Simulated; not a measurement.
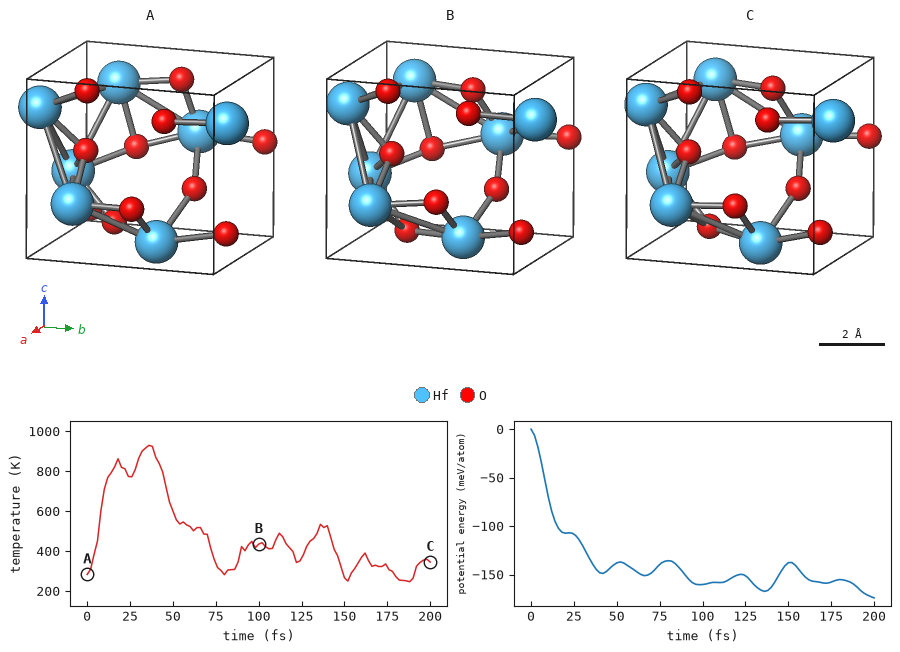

First-principles dynamics of an amorphous cell of composition HfO2 (18 atoms in the cell), 200 fs long. It starts from the last geometry of an earlier run, with fresh velocities. Frames (A at 0 fs, B at 100 fs, C at 200 fs) and the history of the run. Style: ball-and-stick. Shown: the simulation cell, slightly off an axis. Bonds to atoms that aren't drawn are left out.

Method: DFT PBE, scalar-relativistic, plane waves, PAW. Set-up: plane-wave cutoff 420 eV; k-point mesh 1 × 1 × 1; Fermi-Dirac smearing 0.05 eV; volume 1.04 times that of the reference cell; set temperature 300 K; time step 2 fs.

Input file:
```yaml
crystal:
  lattice:
    - [5.913382, 0.093665, -0.026317]
    - [0.093665, 6.169229, -0.029352]
    - [-0.026317, -0.029352, 5.666068]
  atoms:
    - { symbol: Hf, position: [0.2609281203, 0.2560913699, 0.8483165868] }
    - { symbol: Hf, position: [0.7872041381, 0.0024993094, 0.7982731168] }
    - { symbol: Hf, position: [0.6651513585, 0.5880900317, 0.0746645586] }
    - { symbol: Hf, position: [0.4242452868, 0.0648827496, 0.3726236851] }
    - { symbol: Hf, position: [0.8955837702, 0.2120320853, 0.3005660978] }
    - { symbol: Hf, position: [0.1320162183, 0.6437203297, 0.5825521546] }
    - { symbol: O, position: [0.1608988285, 0.075471457, 0.1113461744] }
    - { symbol: O, position: [0.0278121413, 0.9612579056, 0.5313037821] }
    - { symbol: O, position: [0.6735876249, 0.2112723183, 0.5520300161] }
    - { symbol: O, position: [0.7862525532, 0.6655713065, 0.7787747138] }
    - { symbol: O, position: [0.4490524093, 0.9424734088, 0.7172476893] }
    - { symbol: O, position: [0.2195417481, 0.3372587599, 0.4899751003] }
    - { symbol: O, position: [0.897169386, 0.5287334181, 0.299960018] }
    - { symbol: O, position: [0.6876522699, 0.9670020346, 0.1580544549] }
    - { symbol: O, position: [0.9037891459, 0.2911545686, 0.940687417] }
    - { symbol: O, position: [0.3961191058, 0.7033990224, 0.3250062091] }
    - { symbol: O, position: [0.2319407347, 0.58130594, 0.8887551096] }
    - { symbol: O, position: [0.4882679806, 0.3055262434, 0.1235410384] }
  symmetry: { detect: false }
basis:
  ecutwfc: 420
  xc_grid: 1
kpoints:
  mp_grid: { grid: [1, 1, 1], shift: [0.0, 0.0, 0.0] }
hamiltonian:
  xc: pbe
scf:
  occupations: { method: fermi_dirac, width: 0.05 }
  lower_state_search: "off"
  convergence: { dr2_threshold: 1.0e-05 }
output:
  forces: true
  stress: true
md:
  timestep: 2.0
  n_steps: 100
  ensemble: nvt_langevin
  friction: 0.015
  temperature: 300.0
  initial_velocities: maxwell_boltzmann
  seed: 48803
```

Command:
```bash
dft run input.yaml --threads 2 --pin off --max-ram 5120MiB --backend cpu --events-out ev --progress --plain --runs-dir out
```

### Describe the run.

In the second half of the run the atoms are, in the root-mean-square, this far from where they began (common drift taken out): O 0.28 Å, Hf 0.18 Å. That is small against the typical shortest distance between atoms in the first frame, about 2.0 Å: the atoms vibrate about their sites and the arrangement holds. Over the second half the temperature averages 371 K (spread ±78 K). The temperature is still falling (435 K in the second quarter, 313 K in the last), so the run isn't equilibrated. The potential energy in the second half lies on average 157 meV per atom below the first frame. The first frame is far from relaxed (forces up to 5.1 eV/Å), so much of the motion is the structure settling. The mean pressure there is 12.5 GPa.

Limits of the set-up: the periodic images lie only 5.7 Å apart, so the values are limited by the cell's size.

Cost: the PBE dynamics run behind this (18 atoms in its input) took 1.8 min of wall time on 2 threads of Intel Xeon at 2.7 GHz, with a peak memory of 0.41 GiB. The host was shared, so the time is rough. The program was a development build.
